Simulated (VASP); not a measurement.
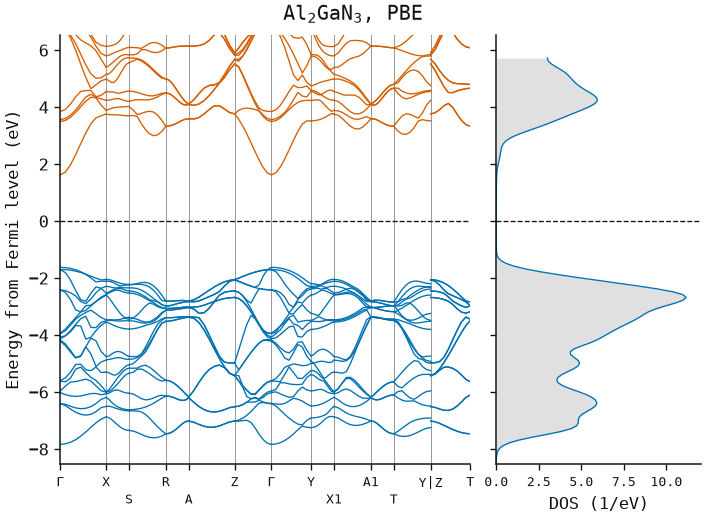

Band structure and density of states. Energies are counted from the Fermi level, put mid-gap where there is a gap. The DOS curve is built from the levels of the k mesh with Gaussians 0.55 eV wide, which also blur the band edges; ripples of that width can come from the mesh.

System: Al₂GaN₃, space group Cmc2_1, 12 atoms in the primitive cell; a = 5.47 Å, b = 5.47 Å, c = 5.10 Å, α = 90.00°, β = 90.00°, γ = 59.98°.

Method: PBE, VASP PAW PBE potentials, release 64 (Al, Ga_d, N), no spin polarisation, no spin-orbit coupling, 6×6×6 k mesh, 520 eV cutoff (VASP).

> Metal, semiconductor or insulator, and what is the gap?

The material is gapped. The gap along this path is 3.25 eV and direct: both edges lie at Γ.

> What are the direct gaps at A, X1 and X?

The direct gaps are 6.39 eV at A, 5.80 eV at X1 and 5.80 eV at X.

> How many bands meet at the valence-band top?

The top valence level at Γ is a single band, not degenerate (spin aside). The next level lies only 0.08 eV lower.

> How much do the top valence band and the lowest conduction band disperse along the path?

The top valence band spans 1.2 eV and the lowest conduction band 2.5 eV.

LDA, GGA and most meta-GGA functionals understate gaps. The cell was built by a generator and needn't be a form met in nature. In reduced coordinates of the cell that was run, X is (0.333, −0.333, 0), S is (0, −0.5, 0), R is (0, −0.5, −0.5), A is (0.333, −0.333, −0.5), Z is (0, 0, −0.5), Y is (−0.5, −0.5, 0), X1 is (−0.333, −0.667, 0), A1 is (−0.333, −0.667, −0.5) and T is (−0.5, −0.5, −0.5).

The PBE band structure behind this (12 atoms in its input) needed 12 min on 2 MPI ranks of Intel Xeon Platinum 8259CL (Skylake/Cascade Lake). Launch command: `mpirun -np 2 vasp_std > vasp.out`. The host was shared, so the time is rough.
